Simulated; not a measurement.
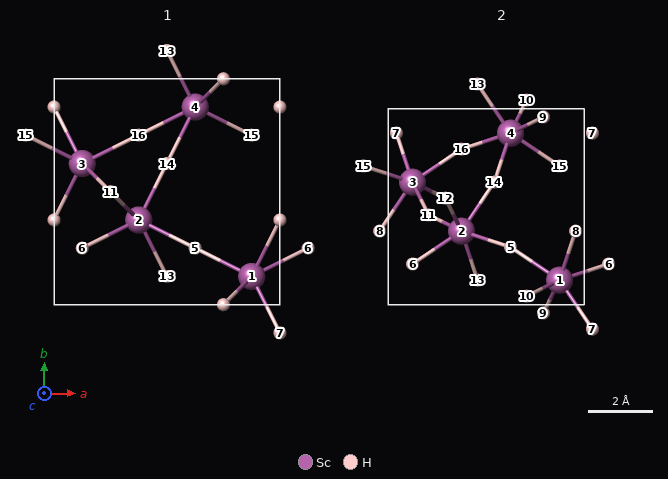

Two geometries of solid ScH3 (a generated structure, set up in P4_132) (coarse preliminary run), drawn at one scale. One is the start of a relaxation, the other its converged end. A ball-and-stick model of the cell of the calculation, seen along the c axis.

Computed with DFT PBE, scalar-relativistic, plane waves, PAW. (plane-wave cutoff 420 eV; k-point mesh 4 × 4 × 4; occupations gaussian; smearing width 0.1 eV; no spin polarisation; cell and atoms relaxed; force threshold 0.04 eV/Å; at most 70 steps)

Which geometry has the lower energy?

Structure 2 is the relaxed one. Over 4 accepted moves (5 points after the start) the energy falls by 322 meV per atom. The largest force component goes from 0.42 to 0.0047 eV/Å. Pressure: −7.00 GPa at the start and −0.12 GPa at the end. At 1 point the geometry stayed and the basis and grid were re-selected for the new cell (energy shift of 1.6 meV per atom at most each time). The largest moves relative to the cell, 0.38 Å, are those of 12 atoms (H5, H6, H7, H8 and others). H5 goes along [0 1 1]. Sc stays in place. The drawn cell changes as follows: a = b = c 7.170 → 6.222 Å (−13.2 %); the volume changes by −34.7 %. Near-neighbour distances that change, for instance: Sc1–H10 2.195 → 1.942 Å. Bond angles that change, for instance: H7–Sc3–H15 60.0° → 82.4°, Sc2–H11–Sc3 180.0° → 157.6°, H7–Sc3–H12 99.6° → 85.5°. The space group stays P4_132 (No. 213). The run took 60 s on 1 thread of Arm Neoverse V2, with other jobs on the host, peak memory 0.5 GiB.
